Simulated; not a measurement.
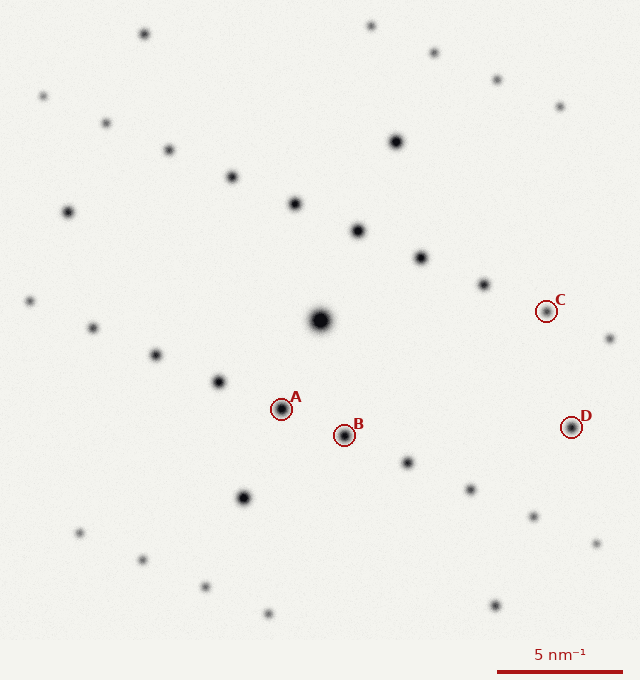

Simulated selected-area electron diffraction pattern (80 kV, kinematic approximation, thin crystal, B = 0.5 Å² for all atoms). The zone axis points towards the electron source and the pattern is seen from the source side.

Crystal: Zn, space group Pm-3n (No. 223), a = 5.148 Å. Structure: the input geometry of an electronic-structure calculation (not necessarily at equilibrium); the starting structure was generated, so it need not be a known form of this composition.

Spot A is indexed 0 0 -2 and spot B -1 1 -2.

Index the other marked spots.

C = −4A + 3B = -3 3 2 (d = 1.098 Å). D = −4A + 4B = -4 4 0 (d = 0.910 Å).

Which zone axis is this?

The cross product of A and B is parallel to [110]; every spot obeys hu + kv + lw = 0.

Run time: the calculation behind this (8 atoms in its input) took 3 s on 4 threads of Arm Neoverse V1, with a peak memory of 0.52 GiB. The host was shared, so the time is rough. The program was a development build.
